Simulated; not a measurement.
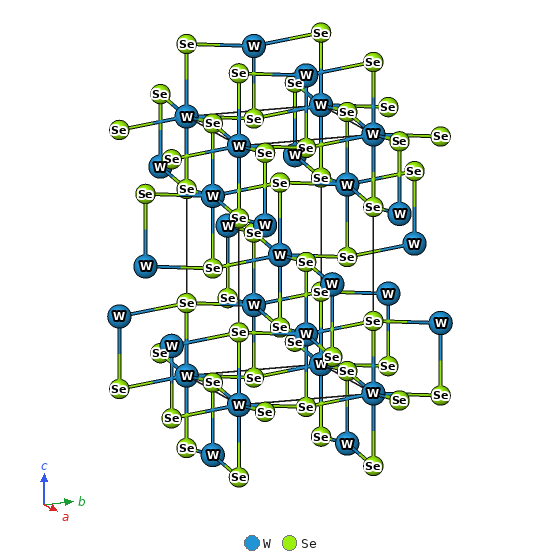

WSe2 (space group I4_1/amd, No. 141). Coordinates: the geometry relaxed with DFT, PBEsol, plane waves, PAW; the starting structure was generated, so it need not be a known form of this composition.

Bonds are taken as Se–W below 2.9 Å. Atoms with one bond or none are removed and atoms with two bonds are replaced by edges, until no such atom is left.

What kind of net remains, and which atoms are its nodes?

Answer. A binodal (3,6)-connected, three-periodic net: Se is a 3-connected node; W is a 6-connected node, in the ratio 2:1.

Does the net have a name?

Answer. It is the ant net, known from anatase.

Is the net interpenetrated?

Answer. It is a single net, without interpenetration.

Give the first four terms of the coordination sequence (nodes one, two, three … edges away).

Answer. Se: 3, 13, 16, 54; W: 6, 8, 32, 28.

Give the point symbol of each node (shortest cycle at each angle).

Answer. Se: 4²·6; W: 4⁴·6²·8⁸·10.

The simplified net, drawn on the atoms' positions. Nodes are coloured by element. Edges to nodes outside the piece are drawn as stubs.

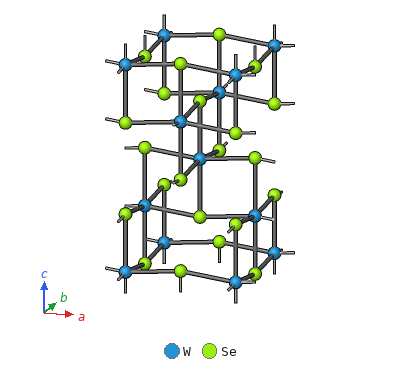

Run time: the PBEsol relaxation behind this (6 atoms in its input) took 93 s of wall time on 2 threads of AMD EPYC 7R13 (Zen 3), with a peak memory of 0.92 GiB. The command was `dft run input.yaml --threads 2 --pin off --max-ram 20275MiB --backend cpu --events-out ev --progress --plain --runs-dir out`. The host was shared, so the time is rough. The program was a development build.
